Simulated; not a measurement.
**What a change does: single-point calculation on PtS2**

System: PtS2 (Fd-3m, 6 atoms in the cell).
Method of run A: DFT PBE, scalar-relativistic, plane waves, PAW, no spin polarisation.

The structure was made by swapping elements on the sites of another compound; it need not be a known phase. Text and figures count atoms from 1; the logs count them from 0 in places.

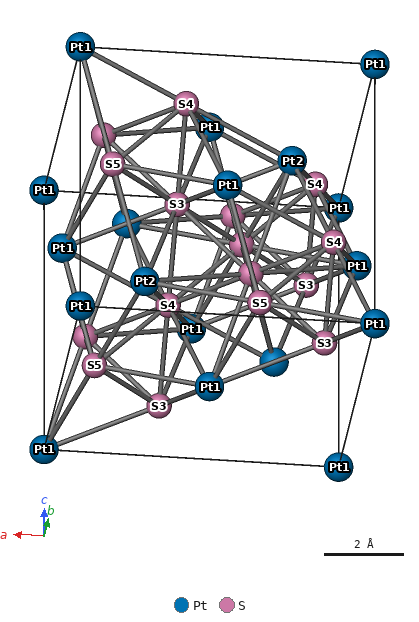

Figure 1. The structure as given in the input (ball-and-stick view of the cell 4 times as large as that of the calculation, set on its symmetry axes, seen at an oblique angle; atoms are numbered from 1 in the order of the input).

### Input, run A
```yaml
crystal:
  lattice:
    - [0.0, 3.8047364081, 3.8047364081]
    - [3.8047364081, 0.0, 3.8047364081]
    - [3.8047364081, 3.8047364081, 0.0]
  atoms:
    - { symbol: Pt, position: [0.0, 0.0, 0.0] }
    - { symbol: Pt, position: [0.25, 0.25, 0.25] }
    - { symbol: S, position: [0.625, 0.625, 0.625] }
    - { symbol: S, position: [0.125, 0.625, 0.625] }
    - { symbol: S, position: [0.625, 0.625, 0.125] }
    - { symbol: S, position: [0.625, 0.125, 0.625] }
basis:
  ecutwfc: 420
kpoints:
  mp_grid: { grid: [4, 4, 4] }
hamiltonian:
  xc: pbe
scf:
  occupations: { method: gaussian, width: 0.1 }
  lower_state_search: "off"
output:
  forces: true
  stress: true
  eigenvalues: true
```

Launched with:
```bash
dft run input.yaml --threads 1 --pin off --max-ram 2560MiB --backend cpu --events-out ev --progress --plain --runs-dir out
```

Hardware: 1 thread of Arm Neoverse V2, 112 GiB of memory available, shared host.

### Output, shortened to warnings, some set-up lines, iterations and results (run A)
```
Basis set: ecut = 420 eV, 2109 PW (Γ), exchange–correlation on 72×72×72 points (8 copies of the dense FFT grid, shifted against one another)
Symmetry: 48 space group operations
k-points: 8 of 64
Initial density: superposition of atomic densities (neutral atoms: chi_scale 0, normalization atom), corrected by the library's trained network
[...]
SCF iter   1: F=—  HF=-28646.126886 eV  |F-HF|=—  |Δ(HF+E_count)|=         —  Δρ=1.80e-2  dr2=9.00e-1  ethr=1.77e-3  ⟨swp⟩=5.8  Hψ=1092  notcnv=0
SCF iter   2: F=—  HF=-28646.057293 eV  |F-HF|=—  |Δ(HF+E_count)|=   6.96e-2  Δρ=7.75e-3  dr2=1.88e-1  ethr=1.50e-3  ⟨swp⟩=1.0  Hψ=352  notcnv=0
SCF iter   3: F=—  HF=-28646.040599 eV  |F-HF|=—  |Δ(HF+E_count)|=   1.67e-2  Δρ=1.42e-3  dr2=1.68e-3  ethr=3.14e-4  ⟨swp⟩=1.0  Hψ=287  notcnv=0
SCF iter   4: F=—  HF=-28646.040480 eV  |F-HF|=—  |Δ(HF+E_count)|=   1.19e-4  Δρ=7.42e-4  dr2=1.88e-3  ethr=2.79e-6  ⟨swp⟩=2.4  Hψ=505  notcnv=0
SCF iter   5: F=—  HF=-28646.040352 eV  |F-HF|=—  |Δ(HF+E_count)|=   1.29e-4  Δρ=2.99e-4  dr2=2.26e-4  ethr=2.79e-6  ⟨swp⟩=1.0  Hψ=287  notcnv=0
SCF iter   6: F=—  HF=-28646.040337 eV  |F-HF|=—  |Δ(HF+E_count)|=   1.47e-5  Δρ=2.57e-5  dr2=1.02e-6  ethr=3.76e-7  ⟨swp⟩=1.0  Hψ=287  notcnv=0
SCF iter   7: F=—  HF=-28646.040472 eV  |F-HF|=—  |Δ(HF+E_count)|=   1.35e-4  Δρ=1.24e-5  dr2=3.96e-7  ethr=1.67e-10  ⟨swp⟩=5.1  Hψ=1092  notcnv=0
SCF iter   8: F=-28646.040472 eV  HF=-28646.040472 eV  |F-HF|=3.56e-8  |Δ(HF+E_count)|=   2.22e-8  Δρ=3.82e-6  dr2=4.01e-8  ethr=1.67e-10  ⟨swp⟩=2.1  Hψ=851  notcnv=0
SCF 1 converged in 8 iterations: F = -28646.040472 eV  dr2 = 4.01e-8
SCF converged after 8 iterations
Free energy (F): -28646.040472 eV
Harris-Foulkes:  -28646.040472 eV  (|F-HF|=3.56e-8)
Internal energy: -28645.989385 eV  (E = F + TS)
E sigma→0 (E₀):  -28646.014929 eV
Entropy (-TS):   -0.051086 eV (-8.514 meV/atom)
Fermi energy:    10.941247 eV
--- Per-component energies (eV) ---
  E_band       = -545.277365
  E_kinetic    = 1682.558594
  E_local      = -5014.716533  (includes V_loc(G=0)·N_el)
  E_nonlocal   = 524.876742
  E_hartree    = 1898.810879
  E_xc         = -898.698848
  E_vxc        = -937.727784  (∫ρ·V_xc dr)
  E_paw        = -21309.950386  (= ΣΔE_a)
  E_vpaw       = -597.878018  (= ΣTr[D̂ρ^β])
  E_aug_tail   = 0.000394  (compensation charges beyond the density's cutoff)
  E_ewald      = -5528.870228
  E_smearing   = -0.051086  (= −TS)
  E_closure    = 0.000000  (closes the sum)
  Σ components = -28646.040472   (vs F -28646.040472, Δ=0.00e0)
--- Forces (eV/Å), atoms counted from 1 ---
  atom   1  Pt    -0.00000000     0.00000000    -0.00000000
  atom   2  Pt     0.00000000     0.00000000    -0.00000000
  atom   3  S      0.00000000    -0.00000000    -0.00000000
  atom   4  S      0.00000000    -0.00000000     0.00000000
  atom   5  S      0.00000000    -0.00000000     0.00000000
  atom   6  S      0.00000000     0.00000000     0.00000000
  max |Σ_I F_I| component: 2.78e-17 eV/Å
--- Stress (GPa, compression-positive) ---
       -9.222144      -0.000000       0.000000
        0.000000      -9.222144       0.000000
        0.000000       0.000000      -9.222144
  P = ⅓ Tr σ = -9.2221 GPa (-92.221 kbar)
```

The input of run B differs as follows (lines with − go, lines with + come):
```diff
-    - { symbol: Pt, position: [0.0, 0.0, 0.0] }
-    - { symbol: Pt, position: [0.25, 0.25, 0.25] }
+    - { symbol: Pt, position: [0.0, 0.0, 0.0], spin: 1.0 }
+    - { symbol: Pt, position: [0.25, 0.25, 0.25], spin: 1.0 }
+  populations: true
+magnetization:
+  spin_polarized: true
```

What does this change do to the results?

The energy is the same within 0.01 meV per atom. With spin allowed, the absolute moment of the cell comes to 0.00 μB. The SCF takes 18 iterations against 8. On the same kind of shared host run B took about 4.1 times as long. The two runs start from different initial densities, which also moves the count.

### Output, shortened to warnings, some set-up lines, iterations and results (run B)
```
WARN: the starting moments were not kept: the SCF closed with an absolute magnetisation of 6.6e-5 μB, where they sum to 2 μB in size (2 sites). That is at most 0.1 of that sum. Measured as dr2_m measures the in/out step, that magnetisation stands 2.9e-10 eV from none, at or under the dr2_threshold of 1.0e-7 eV: it is no larger than a step whose dr2_m would equal this threshold. The system may …
Basis set: ecut = 420 eV, 2109 PW (Γ), exchange–correlation on 72×72×72 points (8 copies of the dense FFT grid, shifted against one another)
Symmetry: 48 space group operations
k-points: 8 of 64
Initial density: superposition of atomic densities (chi_scale 0.1, normalization cell)
[...]
SCF iter   1: F=—  HF=-28646.020000 eV  |F-HF|=—  |Δ(HF+E_count)|=         —  Δρ=3.10e-2 (↑3.10e-2 ↓1.35e-2)  dr2=1.05e0  dr2_m=4.18e-1  M=1.035 μB ∫|m|=1.071 μB  β_m=0.30  …
SCF iter   2: F=—  HF=-28645.976922 eV  |F-HF|=—  |Δ(HF+E_count)|=   4.31e-2  Δρ=2.14e-2 (↑1.97e-2 ↓2.14e-2)  dr2=3.19e-1  dr2_m=3.84e-1  M=0.615 μB ∫|m|=0.642 μB  β_m=0.30  …
SCF iter   3: F=—  HF=-28645.993758 eV  |F-HF|=—  |Δ(HF+E_count)|=   1.68e-2  Δρ=1.57e-2 (↑1.57e-2 ↓1.43e-2)  dr2=1.30e-1  dr2_m=2.05e-1  M=0.596 μB ∫|m|=0.617 μB  β_m=0.30  …
SCF iter   4: F=—  HF=-28645.997601 eV  |F-HF|=—  |Δ(HF+E_count)|=   3.84e-3  Δρ=1.20e-2 (↑1.20e-2 ↓8.46e-3)  dr2=5.91e-2  dr2_m=1.02e-1  M=0.619 μB ∫|m|=0.636 μB  β_m=0.30  …
SCF iter   5: F=—  HF=-28646.007449 eV  |F-HF|=—  |Δ(HF+E_count)|=   9.85e-3  Δρ=9.36e-3 (↑8.21e-3 ↓9.36e-3)  dr2=4.33e-3  dr2_m=7.73e-2  M=0.493 μB ∫|m|=0.507 μB  β_m=0.30  …
[... 9 lines ...]
SCF iter  15: F=—  HF=-28646.040459 eV  |F-HF|=—  |Δ(HF+E_count)|=   7.46e-5  Δρ=4.51e-5 (↑3.94e-5 ↓4.51e-5)  dr2=1.12e-7  dr2_m=1.76e-6  M=0.036 μB ∫|m|=0.036 μB  β_m=0.98  …
SCF iter  16: F=—  HF=-28646.040471 eV  |F-HF|=—  |Δ(HF+E_count)|=   1.22e-5  Δρ=8.91e-6 (↑7.52e-6 ↓8.91e-6)  dr2=1.55e-7  dr2_m=4.79e-8  M=0.005 μB ∫|m|=0.005 μB  β_m=0.99  …
SCF iter  17: F=-28646.040472 eV  HF=-28646.040472 eV  |F-HF|=7.20e-10  |Δ(HF+E_count)|=   2.04e-7  Δρ=9.52e-7 (↑9.52e-7 ↓8.79e-7)  dr2=5.36e-10  dr2_m=7.17e-10  M=-0.000 μB …
SCF iter  18: F=-28646.040472 eV  HF=-28646.040472 eV  |F-HF|=9.09e-11  |Δ(HF+E_count)|=   1.47e-9  Δρ=2.42e-7 (↑2.09e-7 ↓2.42e-7)  dr2=1.63e-10  dr2_m=2.92e-11  M=-0.000 μB …
SCF 1 converged in 18 iterations: F = -28646.040472 eV  dr2 = 1.63e-10
SCF converged after 18 iterations
Magnetization: -0.0001 μB (30.0000 up, 30.0000 down)
Absolute magnetization: 0.0001 μB (∫|ρ↑−ρ↓|, with the PAW one-centre terms)
Spin contamination: 0.0000 ħ² per cell (⟨S²⟩ above its minimum at these occupations)
Per-site moments (μB) at R_I (Å): [(-4.04693591268536e-6, 1.3013223188493226), (-4.046935912336188e-6, 1.3013223188493224), (-1.1869780622839387e-5, 1.1097714023528789), (-1.1869780622596675e-5, 1.1097714023528789), (-1.1869780622619167e-5, 1.1097714023528789), (-1.1869780622735783e-5, …
Free energy (F): -28646.040472 eV
Harris-Foulkes:  -28646.040472 eV  (|F-HF|=9.09e-11)
Internal energy: -28645.989383 eV  (E = F + TS)
E sigma→0 (E₀):  -28646.014927 eV
Entropy (-TS):   -0.051089 eV (-8.515 meV/atom)
Fermi energy:    10.941240 eV
--- Per-component energies (eV) ---
  E_band       = -545.276829
  E_kinetic    = 1682.557350
  E_local      = -5014.701378  (includes V_loc(G=0)·N_el)
  E_nonlocal   = 524.874431
  E_hartree    = 1898.797943
  E_xc         = -898.699015
  E_vxc        = -937.727973  (∫ρ·V_xc dr)
  E_paw        = -21309.948881  (= ΣΔE_a)
  E_vpaw       = -597.876518  (= ΣTr[D̂ρ^β])
  E_aug_tail   = 0.000394  (compensation charges beyond the density's cutoff)
  E_ewald      = -5528.870228
  E_smearing   = -0.051089  (= −TS)
  E_closure    = -0.000000  (closes the sum)
  Σ components = -28646.040472   (vs F -28646.040472, Δ=0.00e0)
--- Forces (eV/Å), atoms counted from 1 ---
  atom   1  Pt     0.00000000    -0.00000000    -0.00000000
  atom   2  Pt     0.00000000     0.00000000     0.00000000
  atom   3  S      0.00000000    -0.00000000     0.00000000
  atom   4  S      0.00000000    -0.00000000     0.00000000
  atom   5  S      0.00000000    -0.00000000     0.00000000
  atom   6  S      0.00000000    -0.00000000     0.00000000
  max |Σ_I F_I| component: 1.85e-17 eV/Å
--- Stress (GPa, compression-positive) ---
       -9.222263      -0.000000       0.000000
        0.000000      -9.222263       0.000000
        0.000000       0.000000      -9.222263
  P = ⅓ Tr σ = -9.2223 GPa (-92.223 kbar)
--- Löwdin populations: 6 sites ---
  site symbol       q [e]    m [muB]
     0     Pt     17.8592    -0.0000
     1     Pt     17.8592    -0.0000
     2      S      5.9643    -0.0000
     3      S      5.9643    -0.0000
     4      S      5.9643    -0.0000
     5      S      5.9643    -0.0000
  spilling = 0.007071 (of n_electrons = 60.000000)
```

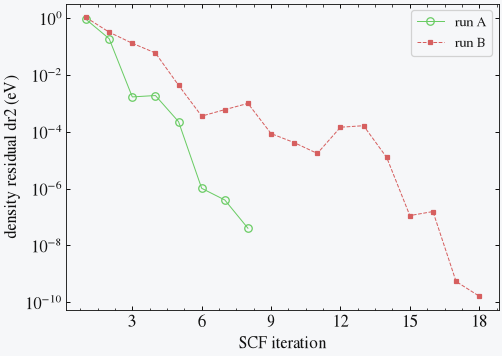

Figure 2. Convergence of the two runs: density residual dr2 against the SCF iteration. Run A takes 8 iterations in all, and run B takes 18.

### The two runs side by side

| quantity | run A | run B |
| --- | --- | --- |
| outcome | converged | converged |
| free energy per atom (eV) | −4774.3401 | −4774.3401 |
| energy per atom, smearing taken to zero (eV) | −4774.3358 | −4774.3358 |
| gap on the mesh (eV) | 0.00 | 0.00 |
| pressure (GPa) | −9.22 | −9.22 |
| largest force (eV/Å) | 0.000 | 0.000 |
| SCF iterations | 8 | 18 |
| irreducible k-points | 8 | 8 |
| plane waves at Γ | 2109 | 2109 |
| net moment of the cell (μB) | – | 0.00 |
| absolute moment of the cell (μB) | – | 0.00 |
| wall time (shared host) | 2 s | 8.3 s |

For both runs: Spin–orbit coupling is left out, which matters for Pt. The cell is under a tension of 9.2 GPa at this level, so it is not at its volume of zero pressure. For run B: Warnings: starting moments were lost or changed.
